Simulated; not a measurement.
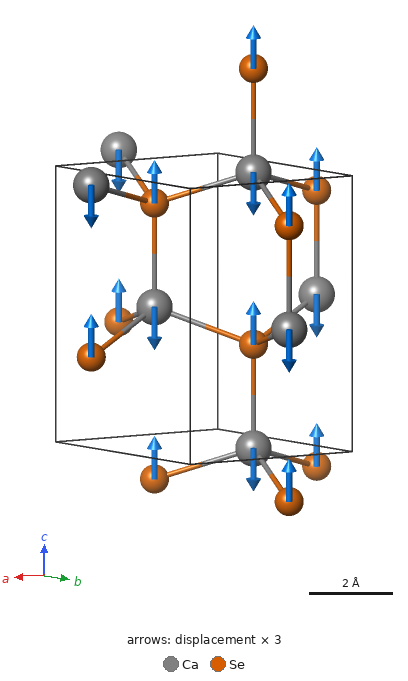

A relaxation of a crystal of CaSe (built on the BeO-186 type type). The starting structure is drawn; blue arrows show the displacements (the part carried along by the change of the cell is left out), 3 times their true length.

The picture is a ball-and-stick view of the cell of the calculation, seen from a free direction.

The calculation used DFT, PBEsol, plane waves, PAW. Set-up: plane-wave cutoff 420 eV; k-point mesh 6 × 6 × 4; occupations fermi dirac; smearing width 0.03 eV; no spin polarisation; cell and atoms relaxed; force threshold 0.01 eV/Å; at most 120 steps.

### What happened in the run?

The largest moves relative to the cell, 0.36 Å, are those of Ca and Se atoms. Largest moves by element: Ca 0.36 Å, Se 0.36 Å. Cell: a = b 4.208 → 4.961 Å (+17.9 %), c 6.835 → 5.807 Å (−15.0 %). Volume +18.1 %. Near-neighbour distances that change, for instance: Ca–Se 4.257 → 2.904 Å, Ca–Se 2.578 → 2.903 Å, Ca–Se 2.570 → 2.864 Å. New near contacts form: Ca–Se (4.26 → 2.90 Å). Among the angles between lasting bonds that change: Se–Ca–Se 109.1° → 90.0°, Ca–Se–Ca 109.1° → 90.0°, Se–Ca–Se 109.9° → 120.0°. The space group (tolerance 0.01 Å) goes from P6_3mc (No. 186) to P6_3/mmc (No. 194). The energy falls by 468 meV per atom in 9 accepted moves (12 points after the start). Largest force component: 0.081 eV/Å at the start, 0.00038 eV/Å at the end. The pressure goes from 15.73 to 0.03 GPa. The line search rejected the trial step at point 7 of the run, counted from 0. At 2 points the geometry stayed and the basis and grid were re-selected for the new cell (energy shift of 4.2 meV per atom at most each time). Cost: 33 s on 2 threads of AMD EPYC 7R13 Processor (Zen 3), with other jobs on the host, peak memory 0.55 GiB.
